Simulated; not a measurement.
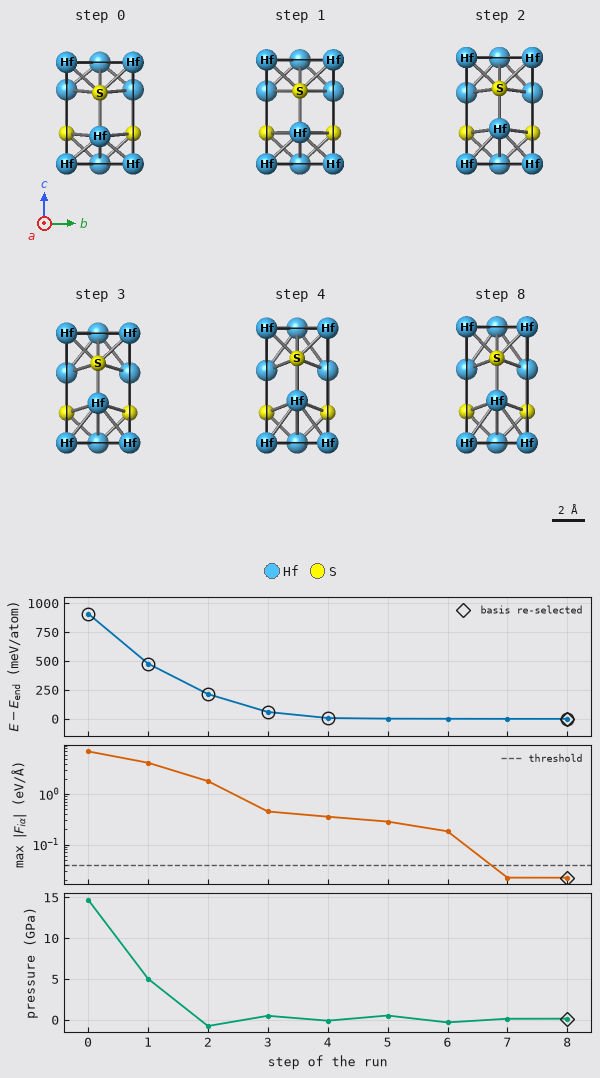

Frames of a relaxation of solid Hf2S (built on the Cu2Sb type) (coarse preliminary run), marked on the history of the run. Style: ball-and-stick. Shown: the cell of the calculation, along the a axis.

Case: Cu2Sb type (P4/nmm, No. 129).

The calculation used an electronic-structure code, DFT r2SCAN, scalar-relativistic, plane waves, PAW.

Input file:
```yaml
crystal:
  lattice:
    - [4.1775117107, 0.0, 0.0]
    - [0.0, 4.1775117107, 0.0]
    - [0.0, 0.0, 6.3740540656]
  atoms:
    - { symbol: Hf, position: [0.0, 0.0, 0.0] }
    - { symbol: Hf, position: [0.5, 0.5, 0.0] }
    - { symbol: Hf, position: [0.0, 0.5, 0.27] }
    - { symbol: Hf, position: [0.5, 0.0, 0.73] }
    - { symbol: S, position: [0.0, 0.5, 0.7] }
    - { symbol: S, position: [0.5, 0.0, 0.3] }
basis:
  ecutwfc: 500
kpoints:
  mp_grid: { grid: [4, 4, 4] }
hamiltonian:
  xc: r2scan
scf:
  occupations: { method: gaussian, width: 0.1 }
  lower_state_search: "off"
output:
  forces: true
  stress: true
  eigenvalues: true
relax:
  adjacent_minimum: "off"
  f_tol: 0.04
  max_steps: 70
  cell: { stress_tol: 0.4 }
```

Command:
```bash
dft run input.yaml --threads 1 --pin off --max-ram 3072MiB --backend cpu --events-out ev --progress --plain --runs-dir out
```

Question: What happens along the run?

Answer: The largest moves relative to the cell, 0.69 Å, are those of Hf3 and Hf4. Hf3 goes along +c. Largest moves by element: Hf 0.69 Å, S 0.22 Å. Cell: a = b 4.178 → 3.807 Å (−8.9 %), c 6.374 → 7.282 Å (+14.2 %). Volume −5.1 %. Among the contacts that change: Hf3–Hf4 4.162 → 3.331 Å, Hf1–Hf3 2.706 → 3.271 Å, Hf1–Hf2 2.954 → 2.692 Å, Hf3–S6 2.960 → 2.781 Å. The space group stays P4/nmm (No. 129). The energy falls by 911 meV per atom in 7 accepted moves (8 points after the start). Largest force component: 7 eV/Å at the start, 0.022 eV/Å at the end. The pressure goes from 14.73 to 0.15 GPa. The SCF was repeated once at an unchanged geometry on a basis and grid sized afresh for the cell, which shifted the energy by 0.1 meV per atom at most. Energy changes below include the shifts from bases selected anew. From step 0 to 1: Hf atoms move most (0.20 Å), volume +3.4 %, energy −433 meV per atom. From step 1 to 2: Hf atoms move most (0.20 Å), volume −0.8 %, energy −264 meV per atom. From step 2 to 3: Hf atoms move most (0.21 Å), volume −5.4 %, energy −155 meV per atom. From step 3 to 4: S atoms move most (0.07 Å), volume −1.6 %, energy −52.3 meV per atom. From step 4 to 8: S atoms move most (0.04 Å), volume −0.6 %, energy −7.3 meV per atom.

Limits of the set-up: the k-point mesh may be coarse for a cell with partly filled bands.

Timing: a run of the r2SCAN cell relaxation behind this (6 atoms in its input) took 4.3 min of wall time on one thread of Arm Neoverse V2, with a peak memory of 0.66 GiB. The host was shared, and the program was a development build.
